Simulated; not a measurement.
## Electronic structure of Rh in real space

Input

```
crystal:
  lattice:
    - [2.6092112921, 0.0, 0.0]
    - [0.0, 2.6092112921, 0.0]
    - [0.0, 0.0, 2.6092112921]
  atoms:
    - { symbol: Rh, position: [0.0, 0.0, 0.0], spin: 1.0 }
hamiltonian:
  xc: r2scan
  pseudopotentials:
    kind: paw
    paw:
      Rh: "pseudopotentials/Rh.paw"
basis:
  ecutwfc: 500
  fft_grid_basis: typed
kpoints:
  mp_grid: { grid: [14, 14, 14], shift: [0, 0, 0] }
magnetization:
  spin_polarized: true
scf:
  occupations: { method: fermi_dirac, width: 0.05 }
  lower_state_search: "off"
output:
  stress: true
  write_density: true
  write_potential: true
  elf: true
  volumetric_format: npy
```

Launched as:

```sh
dft run input.yaml --threads 2 --pin off --max-ram 6144MiB --backend cpu --events-out ev --progress --plain --runs-dir out
```

Below, planes, directions and counts refer to the conventional cell (a = 2.61 Å, b = 2.61 Å, c = 2.61 Å, α = 90.00°, β = 90.00°, γ = 90.00°).

Space group Pm-3m; set up as Rh, simple cubic; a generated structure, not necessarily the stable one; changed on purpose from its base cell (volume × 1.12); computed pressure about −13 GPa in this cell; spin-polarised.

The calculation used DFT, r2SCAN, plane waves (500 eV) with PAW, scalar-relativistic.

Core electrons are frozen (PAW), and the valence fields are smoothed inside the atomic spheres.

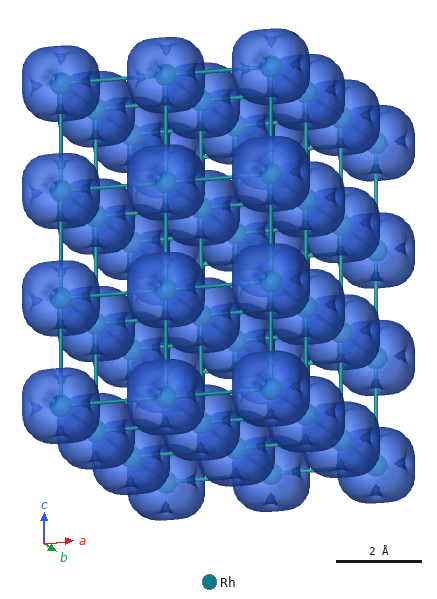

Figure 1. Isosurfaces of the spin density at +0.08 (blue) and −0.08 e/Å³ (red), seen at an oblique angle. Sticks mark near contacts.

**Where is the spin, and how is it ordered?**

The largest spin moments sit on Rh: +1.0 μB in one cell of 1 atoms: parallel main moments, as the calculation's own cell holds one site of this kind. The cell of the calculation (1 atoms) carries 1.0 μB of net spin moment. Only one sign reaches the isovalue.

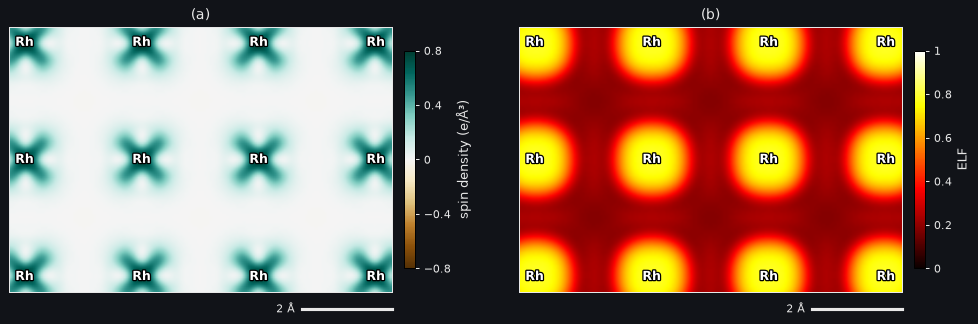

Figure 2. (a) spin density; (b) ELF on the (100) plane of the conventional cell.

**Interpret the plot.**

The plane passes through Rh nuclei.
Rh–Rh (2.61 Å): the ELF is about 0.25 at the midpoint (no shared electron pair shows on this line).
The features right at Rh lie inside the PAW spheres, where the map follows smoothed inner orbitals and isn't to be read closely.

**Does the calculation make it a metal, or give it a gap?**

It is metallic or semimetallic at this level of theory: no gap opens.

Timing: a run of the r2SCAN equation of state behind this took 18 s (wall time) on 2 threads of Arm Neoverse N1, with a peak memory of 0.33 GiB. The host was shared, and the program was a development build.
